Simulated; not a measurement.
System: Ca, space group P6/mmm (No. 191).

Starting cell:
```
CELL_PARAMETERS angstrom
6.06727 0.00000 0.00000
-3.03364 5.25441 0.00000
0.00000 0.00000 3.61871
ATOMIC_POSITIONS crystal
Ca 0.00000 0.00000 0.00000
Ca 0.33333 0.66667 0.50000
Ca 0.66667 0.33333 0.50000
```

Input of one of the runs behind the figure:
```
crystal:
  lattice:
    - [5.9852717775, 0.0, 0.0]
    - [-2.9926358887, 5.1833974078, 0.0]
    - [0.0, 0.0, 3.5697984112]
  atoms:
    - { symbol: Ca, position: [0.0, 1.0, 0.0] }
    - { symbol: Ca, position: [0.3333333333, 0.6666666667, 0.5] }
    - { symbol: Ca, position: [0.6666666667, 0.3333333333, 0.5] }
hamiltonian:
  xc: lda
  pseudopotentials:
    kind: paw
    paw:
      Ca: "pseudopotentials/Ca.paw"
basis:
  ecutwfc: 420
  fft_grid_basis: typed
kpoints:
  mp_grid: { grid: [7, 7, 10], shift: [0, 0, 0] }
magnetization:
  spin_polarized: false
scf:
  occupations: { method: fermi_dirac, width: 0.1 }
  lower_state_search: "off"
output:
  stress: true
```

How it was computed, with an electronic-structure code: plane-wave DFT, scalar-relativistic PAW made under PBE with cores redone for the functional, no dispersion; the given relaxed cell is scaled uniformly, energy at zero smearing counts from the unscaled cell, pressure at the given Fermi-Dirac smearing is positive in compression. Level: LDA, no spin polarisation.

- wave cutoff: 420 eV
- smearing width: 0.1 eV
- k mesh: 7×7×10

V(given) is 38.45 Å³/atom.

Predict the energy change per atom against V/V(given). The V/V(given) takes the values 0.88, 0.92, 0.96, 1.00, 1.04, 1.08, 1.12.

A third-order Birch–Murnaghan fit gives V0 = 38.43 Å³/atom, B0 = 17.9 GPa. The energy change per atom is 35.84 meV at V/V(given) 0.88 and 27.06 meV at 1.12; the lowest computed point is at V/V(given) 1.00 (0.00 meV).

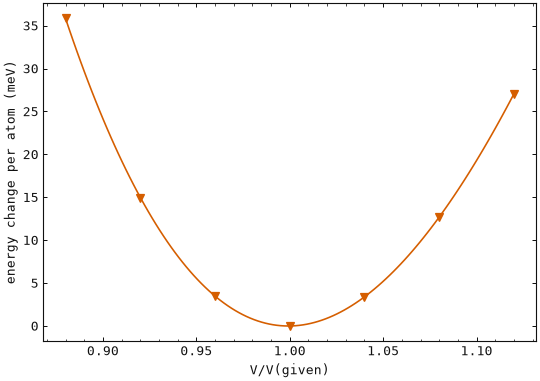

Run times: 7 timed runs behind this (inputs of 3 atoms) needed 1.5 to 3.6 s of wall time each (median 2.5 s), on 2 threads of Intel Xeon 6975P-C (Granite Rapids). The hosts were shared with other jobs. The program was a development build.
